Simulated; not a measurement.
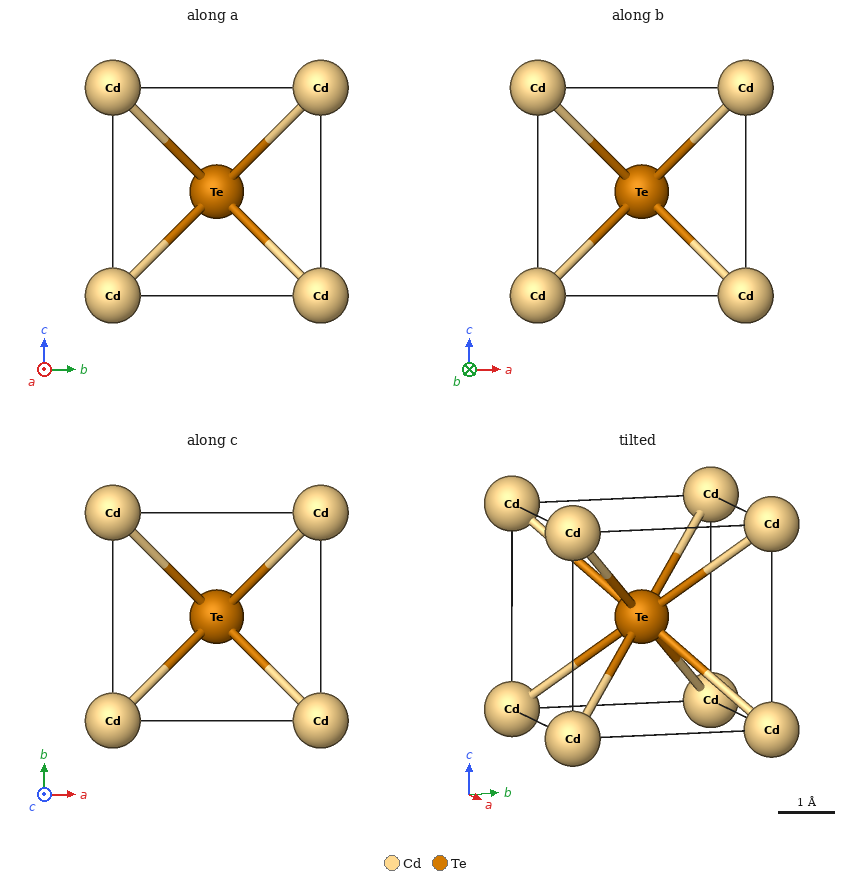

The image is a ball-and-stick drawing of a crystal, viewed along the a axis, along the b axis, along the c axis and slightly off an axis. The conventional unit cell is outlined; an atom on or near a face, edge or corner is repeated at each equivalent position.

Lattice parameters: a = 3.7349 Å, b = 3.7349 Å, c = 3.7349 Å, α = 90.000°, β = 90.000°, γ = 90.000°.

Q: Record the structure as a CIF in P1 with every atom of the cell.

A:
```cif
data_structure
_symmetry_space_group_name_H-M 'P 1'
_symmetry_Int_Tables_number 1
_cell_length_a 3.7349
_cell_length_b 3.7349
_cell_length_c 3.7349
_cell_angle_alpha 90.000
_cell_angle_beta 90.000
_cell_angle_gamma 90.000
_cell_volume 52.10
loop_
_atom_site_label
_atom_site_type_symbol
_atom_site_fract_x
_atom_site_fract_y
_atom_site_fract_z
_atom_site_occupancy
Cd1 Cd 0.0000 0.0000 0.0000 1
Te1 Te 0.5000 0.5000 0.5000 1
```

Provenance: a structure type filled with these elements by a generator (whether the compound takes this form wasn't checked). A relaxation with DFT, r2SCAN+rVV10, plane waves, PAW gave the geometry drawn.

The r2SCAN+rVV10 relaxation behind this (2 atoms in its input) took 9.6 s on 2 threads of AMD EPYC 7R13 (Zen 3), with a peak memory of 0.64 GiB. The command was `dft run input.yaml --threads 2 --pin off --max-ram 18432MiB --backend cpu --events-out ev --progress --plain --runs-dir out`. The host was shared with other jobs. The program was a development build.
